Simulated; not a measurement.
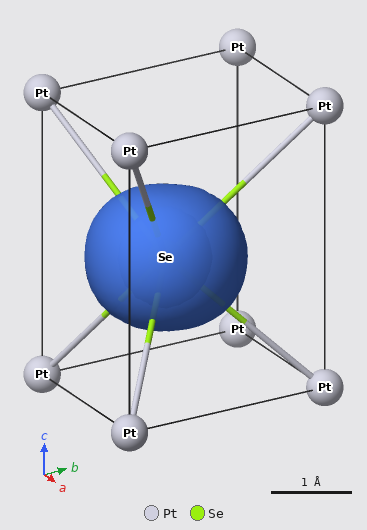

The picture shows: PtSe. Isosurface of the ELF at 0.7 (blue), seen slightly off an axis. Only the valence region is drawn (cores and ρ < 0.01 e/Å³ removed). Sticks mark near contacts.

Space group P-6m2; a generated structure, not necessarily the stable one; built by placing these elements on a known structure type; computed pressure about −9 GPa in this cell.

Computed with an electronic-structure code, Kohn-Sham DFT of a periodic cell, PBE, built-in PAW.

In a PAW calculation such maps are meaningful between the atoms, not at the nuclei.

```yaml
crystal:
  lattice:
    - [3.62783, 0.00000, 0.00000]
    - [-1.81392, 3.14180, 0.00000]
    - [0.00000, 0.00000, 3.61284]
  atoms:
    - { symbol: Pt, position: [0.00000, 0.00000, 0.00000] }
    - { symbol: Se, position: [0.66667, 0.33333, 0.50000] }
```

Where are the electrons localised?

Answer. The ELF exceeds this value in one region wrapped around Se (its valence shell), counted in one cell of 2 atoms. Any copies at cell faces, edges or corners count once.

Values along some short contacts:
Pt–Se (2.77 Å): the ELF is about 0.35 at the midpoint.

Does the calculation make it a metal, or give it a gap?

Answer. It has no gap at the Fermi level in this calculation; for some compounds with open d or f shells that is a failure of the functional, or of the magnetic order tried, and not a property.

Time and hardware: the PBE single point behind this (2 atoms in its input) needed 2.2 s of wall time on 2 threads of Arm Neoverse V1, with a peak memory of 0.33 GiB. Command: `dft run input.yaml --threads 2 --pin off --max-ram 5632MiB --backend cpu --events-out ev --progress --plain --runs-dir out`. The host was shared, and the program was a development build.
